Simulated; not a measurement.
**Geometry relaxation, with input and output: B9SeN9 (part 1 of 2)**

B9SeN9 (slab, 19 atoms in the cell), computed with DFT PBE, scalar-relativistic, plane waves, PAW, no spin polarisation.

It belongs to a series of runs on one base structure; here: end point B relaxed.

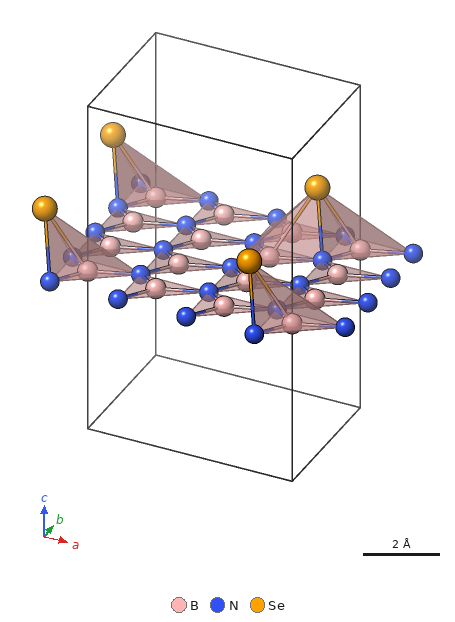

The input geometry (polyhedral view of the cell of the calculation, with the vacuum cut short, seen slightly off an axis; polyhedra are completed across the faces of the cell).

### Input
```yaml
crystal:
  lattice:
    - [7.53, 0.0, 0.0]
    - [-3.765, 6.521171, 0.0]
    - [0.0, 0.0, 13.0]
  atoms:
    - { symbol: B, position: [0.0, 0.0, 0.07692308] }
    - { symbol: "N", position: [0.22222222, 0.11111112, 0.07692308] }
    - { symbol: B, position: [1.0e-08, 0.33333335, 0.07692308] }
    - { symbol: "N", position: [0.22222223, 0.44444446, 0.07692308] }
    - { symbol: B, position: [1.0e-08, 0.6666667, 0.07692308] }
    - { symbol: "N", position: [0.22222224, 0.77777781, 0.07692308] }
    - { symbol: B, position: [0.33333333, 0.0, 0.07692308] }
    - { symbol: "N", position: [0.55555556, 0.11111112, 0.07692308] }
    - { symbol: B, position: [0.33333334, 0.33333335, 0.07692308] }
    - { symbol: "N", position: [0.55555557, 0.44444446, 0.07692308] }
    - { symbol: B, position: [0.33333335, 0.6666667, 0.07692308] }
    - { symbol: "N", position: [0.55555557, 0.77777781, 0.07692308] }
    - { symbol: B, position: [0.66666667, 0.0, 0.07692308] }
    - { symbol: "N", position: [0.88888889, 0.11111112, 0.07692308] }
    - { symbol: B, position: [0.66666667, 0.33333335, 0.07692308] }
    - { symbol: "N", position: [0.8888889, 0.44444446, 0.07692308] }
    - { symbol: B, position: [0.66666668, 0.6666667, 0.07692308] }
    - { symbol: "N", position: [0.88888891, 0.77777781, 0.07692308] }
    - { symbol: Se, position: [-0.14814813, 0.81481485, 0.22153846] }
basis:
  ecutwfc: 420.0
kpoints:
  mp_grid: { grid: [2, 2, 1] }
hamiltonian:
  xc: pbe
scf:
  occupations: { method: gaussian, width: 0.02 }
  lower_state_search: "off"
relax:
  f_tol: 0.03
  max_steps: 60
  adjacent_minimum: "off"
output:
  write_density: true
  write_potential: true
  elf: true
  volumetric_format: npy
```

Run on 1 thread of Arm Neoverse V1, 24 GiB of memory available, shared host.

Run as:
```bash
dft run input.yaml --threads 1 --pin off --max-ram 3072MiB --backend cpu --events-out ev --progress --plain --runs-dir out
```

### Output
```
Engine: dft, aarch64-unknown-linux-gnu
Pseudopotentials: kind: paw
Pseudopotential: B, paw, valence charge 3, recommended cutoff 420 eV (normal), B.paw
Pseudopotential: N, paw, valence charge 5, recommended cutoff 420 eV (normal), N.paw
Pseudopotential: Se, paw, valence charge 16, recommended cutoff 420 eV (normal), Se.paw
Functional definition: PBE
  parameter kappa = 0.804
  parameter beta = 0.06672455060314922
  exchange = pbe_x(kappa = kappa, mu = beta*pi^2/3)
  correlation = pbe_c(beta = beta)
Crystal: 19 atoms, lattice volume = 638.357 Å³
Basis set: ecut = 420 eV, 12523 PW (Γ), exchange–correlation on 108×108×180 points (8 copies of the dense FFT grid, shifted against one another)
Bands: 63, of which v1, the nominal top of the filled ones, is band 44 counted from 1 (43 counted from 0)
Symmetry: 2 space group operations
Space group: Cm (ITA 8), of the structure as read, at distance tolerance 8.6e-5 Å
k-points: 3 of 4
Non-local potential: B, projectors of the file, l = 0: 2, l = 1: 2, l = 2: 1
Non-local potential: N, projectors of the file, l = 0: 2, l = 1: 2, l = 2: 1
Non-local potential: Se, projectors of the file, l = 0: 2, l = 1: 2, l = 2: 3, l = 3: 1
PAW form: soft (Blöchl's): semilocal exchange-correlation on the pseudo side does not see the compensation charge
PAW one-centre angular grid: B, 110 points (default); XC on 64 Gauss nodes
PAW one-centre angular grid: N, 110 points (default); XC on 64 Gauss nodes
PAW one-centre angular grid: Se, 590 points (default); XC on 64 Gauss nodes
Initial density: superposition of atomic densities (neutral atoms: chi_scale 0, normalization atom), corrected by the library's trained network
Initial wavefunctions: pseudopotential atomic-orbital guess
Functional: x = pbe(κ = 0.804, μ = 0.2195149727645171), c = pbe(β = 0.06672455060314922)
SCF iter   1: F=—  HF=-10347.766399 eV  |F-HF|=—  |Δ(HF+E_count)|=         —  Δρ=5.07e-3  dr2=3.84e-1  ethr=1.77e-3  ⟨swp⟩=11.0  Hψ=1193  notcnv=0  defer=25
preconditioner: auto → Resta (q_TF=auto, 1.961 Å⁻¹)  ε∞=1.9  [insulator: Δε(μ)=2.462 eV  Ē_g=13.760 eV  σ=0.020 eV  W_gap=1.00  n_scr=86 (ndim 8)  ℏωp=13.0 eV  f_vac=0.670  D(μ)=0.00/eV (n_scr^D=0)  ε∞_Penn≈1.9  vacuum switching on, ρ_ref=1.4e-2 e/Å³]
SCF iter   2: F=—  HF=-10347.682782 eV  |F-HF|=—  |Δ(HF+E_count)|=   8.36e-2  Δρ=2.38e-3  dr2=4.23e-2  ethr=4.36e-4  ⟨swp⟩=3.0  Hψ=346  notcnv=0  defer=37
SCF iter   3: F=—  HF=-10347.676689 eV  |F-HF|=—  |Δ(HF+E_count)|=   6.09e-3  Δρ=9.46e-4  dr2=5.46e-3  ethr=4.81e-5  ⟨swp⟩=3.0  Hψ=309  notcnv=0  defer=37
SCF iter   4: F=—  HF=-10347.677587 eV  |F-HF|=—  |Δ(HF+E_count)|=   8.97e-4  Δρ=3.47e-4  dr2=7.00e-4  ethr=6.20e-6  ⟨swp⟩=3.0  Hψ=344  notcnv=0  defer=37
SCF iter   5: F=—  HF=-10347.677804 eV  |F-HF|=—  |Δ(HF+E_count)|=   2.17e-4  Δρ=9.98e-5  dr2=4.50e-5  ethr=7.95e-7  ⟨swp⟩=2.0  Hψ=289  notcnv=0  defer=37
SCF iter   6: F=-10347.677859 eV  HF=-10347.677861 eV  |F-HF|=1.73e-6  |Δ(HF+E_count)|=   5.67e-5  Δρ=2.63e-5  dr2=3.50e-6  ethr=2.56e-8  ⟨swp⟩=12.0  Hψ=1628  notcnv=0
SCF 1 converged in 6 iterations: F = -10347.677859 eV  dr2 = 3.50e-6
  greatest PAW one-centre occupation: 1.000 electrons in one spin orbital (limit 2), on the Se atom at site 18 (counted from 0), in its partial waves of l = 2
relax step   1: F+E_penalty+E_count = -10347.67785899 eV  Δ(F+E_penalty+E_count) = +0.000e0 eV  max|allowed force component| = 3.559e0 eV/Å  Δτ_max = 0.0000 Å  (6 SCF iters, dr2 threshold 2.25e-5 eV, accepted)
Initial density: handed on by an earlier stage of this run
Initial wavefunctions: those handed on with the density
iter 1 solved again at ethr=2.54e-4 eV; its pass at ethr=3.10e-3 eV (dr2=2.23e-1 eV) is discarded
SCF iter   1: F=—  HF=-10348.470852 eV  |F-HF|=—  |Δ(HF+E_count)|=         —  Δρ=6.65e-3  dr2=2.20e-1  ethr=2.54e-4  ⟨swp⟩=1.0  Hψ=694  notcnv=0  defer=37
preconditioner: auto → Resta (q_TF=auto, 1.961 Å⁻¹)  ε∞=1.9  [insulator: Δε(μ)=2.313 eV  Ē_g=13.800 eV  σ=0.020 eV  W_gap=1.00  n_scr=86 (ndim 8)  ℏωp=13.0 eV  f_vac=0.669  D(μ)=0.00/eV (n_scr^D=0)  ε∞_Penn≈1.9  vacuum switching on, ρ_ref=1.4e-2 e/Å³]
SCF iter   2: F=—  HF=-10348.413503 eV  |F-HF|=—  |Δ(HF+E_count)|=   5.73e-2  Δρ=2.77e-3  dr2=2.88e-2  ethr=2.50e-4  ⟨swp⟩=3.0  Hψ=274  notcnv=0  defer=37
SCF iter   3: F=—  HF=-10348.411026 eV  |F-HF|=—  |Δ(HF+E_count)|=   2.48e-3  Δρ=9.45e-4  dr2=4.32e-3  ethr=3.27e-5  ⟨swp⟩=3.0  Hψ=344  notcnv=0  defer=37
SCF iter   4: F=—  HF=-10348.410955 eV  |F-HF|=—  |Δ(HF+E_count)|=   7.15e-5  Δρ=3.25e-4  dr2=7.34e-4  ethr=4.91e-6  ⟨swp⟩=2.0  Hψ=276  notcnv=0  defer=37
SCF iter   5: F=—  HF=-10348.410941 eV  |F-HF|=—  |Δ(HF+E_count)|=   1.41e-5  Δρ=1.04e-4  dr2=8.15e-5  ethr=1.14e-7  ⟨swp⟩=11.0  Hψ=1595  notcnv=0
SCF iter   6: F=-10348.410939 eV  HF=-10348.410939 eV  |F-HF|=1.72e-7  |Δ(HF+E_count)|=   1.34e-6  Δρ=2.93e-5  dr2=4.00e-6  ethr=9.26e-8  ⟨swp⟩=12.0  Hψ=1633  notcnv=0
SCF 2 converged in 6 iterations: F = -10348.410939 eV  dr2 = 4.00e-6
relax step   2: F+E_penalty+E_count = -10348.41093932 eV  Δ(F+E_penalty+E_count) = -7.331e-1 eV  max|allowed force component| = 1.387e0 eV/Å  Δτ_max = 0.1992 Å  (6 SCF iters, dr2 threshold 1.00e-4 eV, accepted)
SCF iter   1: F=—  HF=-10348.622302 eV  |F-HF|=—  |Δ(HF+E_count)|=         —  Δρ=5.23e-3  dr2=1.36e-1  ethr=1.33e-3  ⟨swp⟩=3.7  Hψ=483  notcnv=0  defer=37
preconditioner: auto → Resta (q_TF=auto, 1.961 Å⁻¹)  ε∞=1.9  [insulator: Δε(μ)=2.282 eV  Ē_g=13.757 eV  σ=0.020 eV  W_gap=1.00  n_scr=86 (ndim 8)  ℏωp=13.0 eV  f_vac=0.666  D(μ)=0.00/eV (n_scr^D=0)  ε∞_Penn≈1.9  vacuum switching on, ρ_ref=1.4e-2 e/Å³]
SCF iter   2: F=—  HF=-10348.591527 eV  |F-HF|=—  |Δ(HF+E_count)|=   3.08e-2  Δρ=2.24e-3  dr2=2.33e-2  ethr=1.55e-4  ⟨swp⟩=3.0  Hψ=333  notcnv=0  defer=37
SCF iter   3: F=—  HF=-10348.589795 eV  |F-HF|=—  |Δ(HF+E_count)|=   1.73e-3  Δρ=1.17e-3  dr2=8.79e-3  ethr=2.65e-5  ⟨swp⟩=3.0  Hψ=302  notcnv=0  defer=37
SCF iter   4: F=—  HF=-10348.588713 eV  |F-HF|=—  |Δ(HF+E_count)|=   1.08e-3  Δρ=3.02e-4  dr2=3.82e-4  ethr=9.99e-6  ⟨swp⟩=2.0  Hψ=289  notcnv=0  defer=37
SCF iter   5: F=—  HF=-10348.588814 eV  |F-HF|=—  |Δ(HF+E_count)|=   1.00e-4  Δρ=7.76e-5  dr2=3.00e-5  ethr=4.34e-7  ⟨swp⟩=2.0  Hψ=309  notcnv=0  defer=37
SCF iter   6: F=-10348.588817 eV  HF=-10348.588818 eV  |F-HF|=1.16e-6  |Δ(HF+E_count)|=   4.80e-6  Δρ=2.39e-5  dr2=2.95e-6  ethr=3.41e-8  ⟨swp⟩=11.0  Hψ=1638  notcnv=0
SCF 3 converged in 6 iterations: F = -10348.588817 eV  dr2 = 2.95e-6
relax step   3: F+E_penalty+E_count = -10348.58881716 eV  Δ(F+E_penalty+E_count) = -1.779e-1 eV  max|allowed force component| = 3.779e-1 eV/Å  Δτ_max = 0.1534 Å  (6 SCF iters, dr2 threshold 1.00e-4 eV, accepted)
SCF iter   1: F=—  HF=-10348.740688 eV  |F-HF|=—  |Δ(HF+E_count)|=         —  Δρ=6.78e-3  dr2=2.83e-1  ethr=2.52e-3  ⟨swp⟩=4.3  Hψ=472  notcnv=0  defer=37
preconditioner: auto → Resta (q_TF=auto, 1.961 Å⁻¹)  ε∞=1.9  [insulator: Δε(μ)=2.243 eV  Ē_g=13.751 eV  σ=0.020 eV  W_gap=1.00  n_scr=86 (ndim 8)  ℏωp=13.0 eV  f_vac=0.663  D(μ)=0.00/eV (n_scr^D=0)  ε∞_Penn≈1.9  vacuum switching on, ρ_ref=1.4e-2 e/Å³]
SCF iter   2: F=—  HF=-10348.665200 eV  |F-HF|=—  |Δ(HF+E_count)|=   7.55e-2  Δρ=2.86e-3  dr2=4.01e-2  ethr=3.22e-4  ⟨swp⟩=2.7  Hψ=318  notcnv=0  defer=37
SCF iter   3: F=—  HF=-10348.660618 eV  |F-HF|=—  |Δ(HF+E_count)|=   4.58e-3  Δρ=1.32e-3  dr2=1.46e-2  ethr=4.56e-5  ⟨swp⟩=3.0  Hψ=315  notcnv=0  defer=37
SCF iter   4: F=—  HF=-10348.658150 eV  |F-HF|=—  |Δ(HF+E_count)|=   2.47e-3  Δρ=4.05e-4  dr2=8.11e-4  ethr=1.66e-5  ⟨swp⟩=2.0  Hψ=288  notcnv=0  defer=37
SCF iter   5: F=—  HF=-10348.658145 eV  |F-HF|=—  |Δ(HF+E_count)|=   4.71e-6  Δρ=1.31e-4  dr2=7.80e-5  ethr=9.22e-7  ⟨swp⟩=2.0  Hψ=350  notcnv=0  defer=37
SCF iter   6: F=-10348.658159 eV  HF=-10348.658159 eV  |F-HF|=9.29e-9  |Δ(HF+E_count)|=   1.43e-5  Δρ=3.27e-5  dr2=4.89e-6  ethr=1.20e-8  ⟨swp⟩=12.0  Hψ=1668  notcnv=0
SCF 4 converged in 6 iterations: F = -10348.658159 eV  dr2 = 4.89e-6
relax step   4: F+E_penalty+E_count = -10348.65815943 eV  Δ(F+E_penalty+E_count) = -6.934e-2 eV  max|allowed force component| = 2.178e-1 eV/Å  Δτ_max = 0.2000 Å  (6 SCF iters, dr2 threshold 1.06e-5 eV, accepted)
SCF iter   1: F=—  HF=-10348.669236 eV  |F-HF|=—  |Δ(HF+E_count)|=         —  Δρ=1.77e-3  dr2=1.75e-2  ethr=1.83e-4  ⟨swp⟩=4.3  Hψ=406  notcnv=0  defer=37
preconditioner: auto → Resta (q_TF=auto, 1.961 Å⁻¹)  ε∞=1.9  [insulator: Δε(μ)=2.297 eV  Ē_g=13.806 eV  σ=0.020 eV  W_gap=1.00  n_scr=86 (ndim 8)  ℏωp=13.0 eV  f_vac=0.662  D(μ)=0.00/eV (n_scr^D=0)  ε∞_Penn≈1.9  vacuum switching on, ρ_ref=1.4e-2 e/Å³]
SCF iter   2: F=—  HF=-10348.664036 eV  |F-HF|=—  |Δ(HF+E_count)|=   5.20e-3  Δρ=7.40e-4  dr2=2.15e-3  ethr=1.99e-5  ⟨swp⟩=3.0  Hψ=304  notcnv=0  defer=37
SCF iter   3: F=—  HF=-10348.663605 eV  |F-HF|=—  |Δ(HF+E_count)|=   4.31e-4  Δρ=1.96e-4  dr2=1.61e-4  ethr=2.44e-6  ⟨swp⟩=2.0  Hψ=250  notcnv=0  defer=37
SCF iter   4: F=—  HF=-10348.663610 eV  |F-HF|=—  |Δ(HF+E_count)|=   5.26e-6  Δρ=7.07e-5  dr2=2.51e-5  ethr=1.83e-7  ⟨swp⟩=2.0  Hψ=257  notcnv=0  defer=37
SCF iter   5: F=-10348.663610 eV  HF=-10348.663611 eV  |F-HF|=1.68e-6  |Δ(HF+E_count)|=   1.10e-6  Δρ=2.04e-5  dr2=3.12e-6  ethr=4.00e-9  ⟨swp⟩=9.0  Hψ=1409  notcnv=0
SCF 5 converged in 5 iterations: F = -10348.663610 eV  dr2 = 3.12e-6
relax step   5: F+E_penalty+E_count = -10348.66360956 eV  Δ(F+E_penalty+E_count) = -5.450e-3 eV  max|allowed force component| = 1.227e-1 eV/Å  Δτ_max = 0.0245 Å  (5 SCF iters, dr2 threshold 3.52e-6 eV, accepted)
SCF iter   1: F=—  HF=-10348.666525 eV  |F-HF|=—  |Δ(HF+E_count)|=         —  Δρ=5.66e-4  dr2=1.99e-3  ethr=2.51e-5  ⟨swp⟩=3.7  Hψ=402  notcnv=0  defer=37
preconditioner: auto → Resta (q_TF=auto, 1.961 Å⁻¹)  ε∞=1.9  [insulator: Δε(μ)=2.257 eV  Ē_g=13.801 eV  σ=0.020 eV  W_gap=1.00  n_scr=86 (ndim 8)  ℏωp=13.0 eV  f_vac=0.662  D(μ)=0.00/eV (n_scr^D=0)  ε∞_Penn≈1.9  vacuum switching on, ρ_ref=1.4e-2 e/Å³]
SCF iter   2: F=—  HF=-10348.665849 eV  |F-HF|=—  |Δ(HF+E_count)|=   6.77e-4  Δρ=2.40e-4  dr2=2.37e-4  ethr=2.27e-6  ⟨swp⟩=2.7  Hψ=308  notcnv=0  defer=37
SCF iter   3: F=—  HF=-10348.665825 eV  |F-HF|=—  |Δ(HF+E_count)|=   2.38e-5  Δρ=7.77e-5  dr2=3.57e-5  ethr=2.69e-7  ⟨swp⟩=2.0  Hψ=249  notcnv=0  defer=37
SCF iter   4: F=—  HF=-10348.665824 eV  |F-HF|=—  |Δ(HF+E_count)|=   1.24e-6  Δρ=3.21e-5  dr2=6.86e-6  ethr=4.06e-8  ⟨swp⟩=2.0  Hψ=268  notcnv=0  defer=37
SCF iter   5: F=-10348.665823 eV  HF=-10348.665823 eV  |F-HF|=1.56e-7  |Δ(HF+E_count)|=   2.02e-7  Δρ=9.85e-6  dr2=5.59e-7  ethr=5.44e-9  ⟨swp⟩=11.0  Hψ=1396  notcnv=0
SCF 6 converged in 5 iterations: F = -10348.665823 eV  dr2 = 5.59e-7
relax step   6: F+E_penalty+E_count = -10348.66582316 eV  Δ(F+E_penalty+E_count) = -2.214e-3 eV  max|allowed force component| = 2.053e-2 eV/Å  Δτ_max = 0.0091 Å  (5 SCF iters, dr2 threshold 4.79e-6 eV, accepted)
iter 1 solved again at ethr=6.40e-10 eV; its pass at ethr=3.10e-3 eV (dr2=5.64e-7 eV) is discarded
SCF iter   1: F=—  HF=-10348.665849 eV  |F-HF|=—  |Δ(HF+E_count)|=         —  Δρ=9.87e-6  dr2=5.64e-7  ethr=6.40e-10  ⟨swp⟩=1.0  Hψ=462  notcnv=0  defer=37
preconditioner: auto → Resta (q_TF=auto, 1.961 Å⁻¹)  ε∞=1.9  [insulator: Δε(μ)=2.254 eV  Ē_g=13.801 eV  σ=0.020 eV  W_gap=1.00  n_scr=86 (ndim 8)  ℏωp=13.0 eV  f_vac=0.662  D(μ)=0.00/eV (n_scr^D=0)  ε∞_Penn≈1.9  vacuum switching on, ρ_ref=1.4e-2 e/Å³]
SCF iter   2: F=—  HF=-10348.665823 eV  |F-HF|=—  |Δ(HF+E_count)|=   2.59e-5  Δρ=4.80e-6  dr2=1.25e-7  ethr=6.40e-10  ⟨swp⟩=2.0  Hψ=269  notcnv=0  defer=37
SCF iter   3: F=-10348.665823 eV  HF=-10348.665823 eV  |F-HF|=1.05e-8  |Δ(HF+E_count)|=   2.59e-8  Δρ=2.59e-6  dr2=3.44e-8  ethr=1.14e-10  ⟨swp⟩=9.0  Hψ=1116  notcnv=0
SCF 7 converged in 3 iterations: F = -10348.665823 eV  dr2 = 3.44e-8
relax step   7: F+E_penalty+E_count = -10348.66582338 eV  Δ(F+E_penalty+E_count) = -2.192e-7 eV  max|allowed force component| = 2.039e-2 eV/Å  Δτ_max = 0.0000 Å  (3 SCF iters, accepted)
```

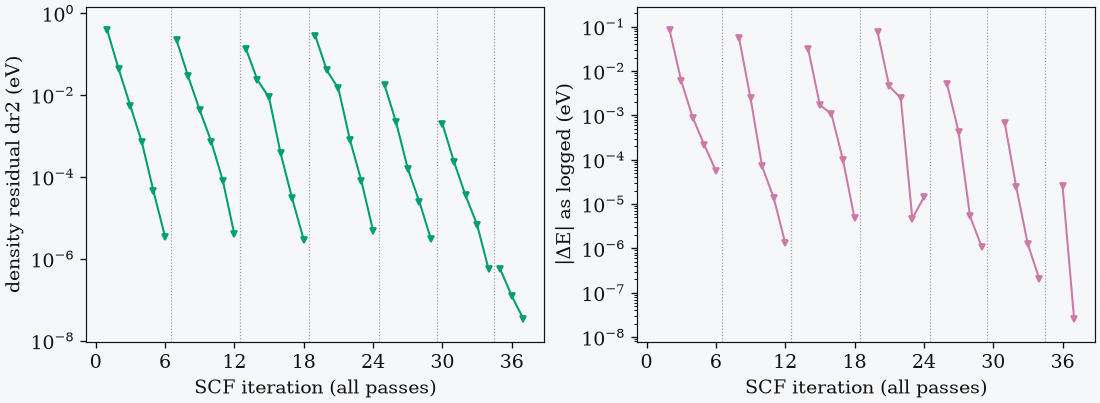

Convergence of the self-consistent field: density residual dr2 and size of the energy change against the SCF iteration. The dotted lines part the SCF passes of the relaxation: geometry steps, rejected trials and re-solves on a re-selected basis. The 7 passes take 3 to 6 iterations each, 37 in all.

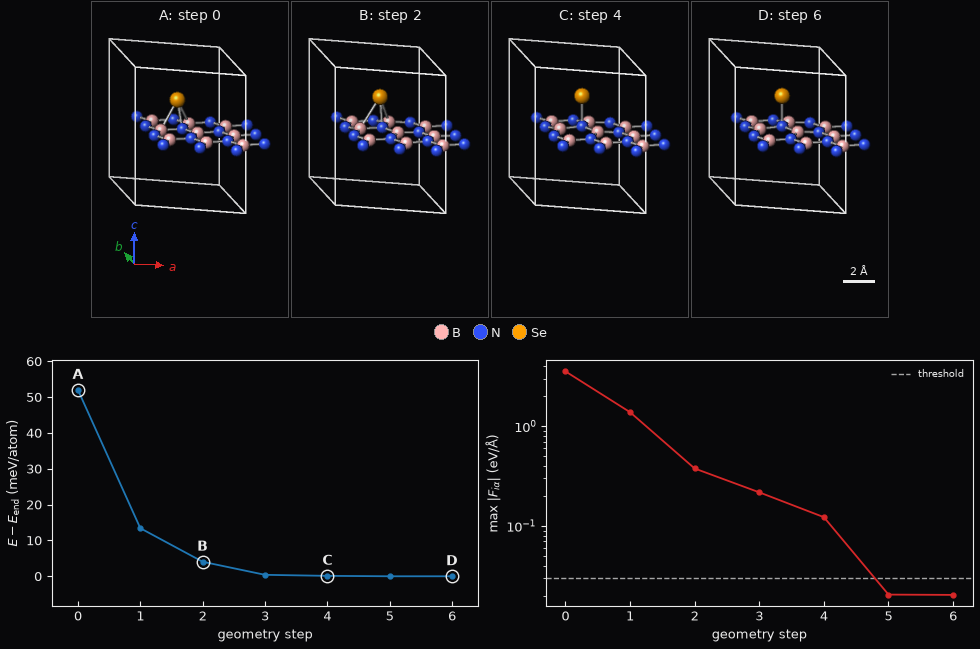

Frames of the relaxation (ball-and-stick view of the cell of the calculation, with the vacuum cut short (origin shifted), seen slightly off an axis) above the curves, on which the letters mark them (the first geometry is step 0 here and step 1 in the log).

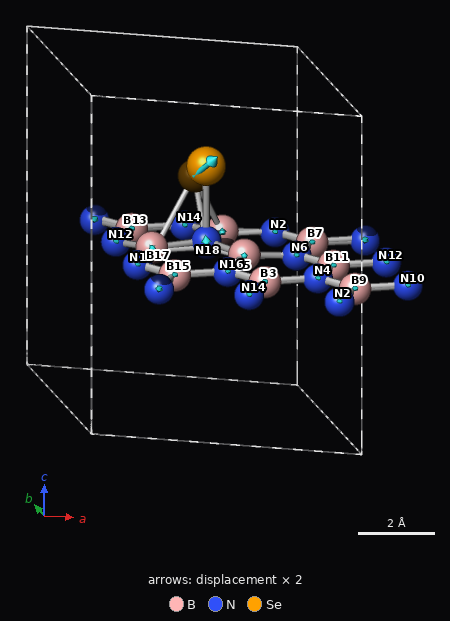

Start (faint) and end (solid) with the displacements as teal arrows, magnified 2 times (ball-and-stick view of the cell of the calculation, with the vacuum cut short (origin shifted), seen slightly off an axis). Over 6 geometry steps the energy falls by 52.0 meV per atom. Largest force component: 3.6 eV/Å at the start, 0.02 eV/Å at the end. Se19 moves most: 0.58 Å. By element the largest moves are Se 0.58 Å, N 0.17 Å, B 0.10 Å. The lattice vectors keep their values. Among the contacts that change: B17–Se19 2.273 → 2.621 Å, N18–Se19 1.941 → 2.063 Å, B17–N18 1.449 → 1.493 Å, B1–N14 1.449 → 1.439 Å. Among the angles that change: B1–N18–Se19 82.9° → 93.6°, B5–N18–Se19 104.4° → 93.8°. (Atoms are counted from 1 in the order of the input.)

Timing: the PBE relaxation behind this (19 atoms in its input) took 53 s of wall time on one thread of Arm Neoverse V1. The machine was shared, so the time is rough. The program was a development build.
